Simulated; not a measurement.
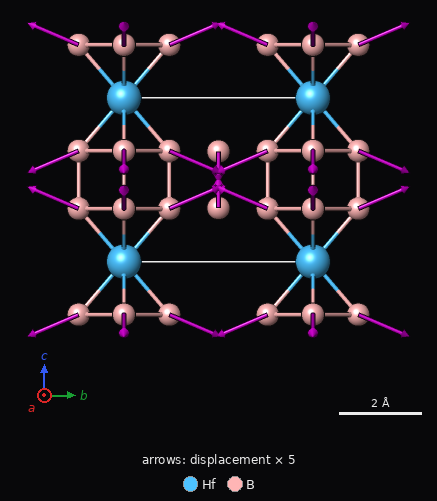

This is a relaxation of a crystal of HfB₁₀ (a generated structure, set up in P4/mmm) (coarse preliminary run). The starting structure is drawn; purple arrows show the displacements (the part carried along by the change of the cell is left out), 5 times their true length.

The picture is a ball-and-stick view of the cell of the calculation, seen along the a axis.

Level of theory: DFT PBE, scalar-relativistic, plane waves, PAW. Set-up: plane-wave cutoff 420 eV; k-point mesh 4 × 4 × 4; occupations gaussian; smearing width 0.1 eV; no spin polarisation; cell and atoms relaxed; force threshold 0.04 eV/Å; at most 70 steps.

### Which element moves most?

Boron: up to 0.28 Å, against 0.00 Å for hafnium.

### What happened in the run?

The largest moves relative to the cell, 0.28 Å, are those of B atoms. Hf stays in place. Cell: a = b 4.628 → 4.187 Å (−9.5 %), c 4.010 → 5.985 Å (+49.3 %). Volume +22.1 %. Some distances before and after: B–B 2.412 → 1.667 Å, B–Hf 1.707 → 2.404 Å, B–B 2.111 → 2.598 Å, B–B 1.414 → 1.890 Å. New near contacts form: B–B (2.41 → 1.67 Å). Among the angles between lasting bonds that change: Hf–B–B 139.5° → 148.4°, Hf–B–B 62.7° → 68.2°. The space group stays P4/mmm (No. 123). Over 14 accepted moves (16 points after the start) the energy falls by 38.284 eV per cell of the calculation. The largest force component goes from 13 to 0.014 eV/Å. The pressure goes from 161.39 to 0.17 GPa. At 2 points the geometry stayed and the basis and grid were re-selected for the new cell (energy shift of 0.727 eV per cell of the calculation at most each time).

Limits of the set-up: the k-point mesh may be coarse for a cell with partly filled bands.

Timing: the PBE cell relaxation behind this (11 atoms in its input) took 88 s on one thread of Arm Neoverse V1, with a peak memory of 0.4 GiB. Command: `dft run input.yaml --threads 1 --pin off --max-ram 2560MiB --backend cpu --events-out ev --progress --plain --runs-dir out`. The host was shared with other jobs. The program was a development build.
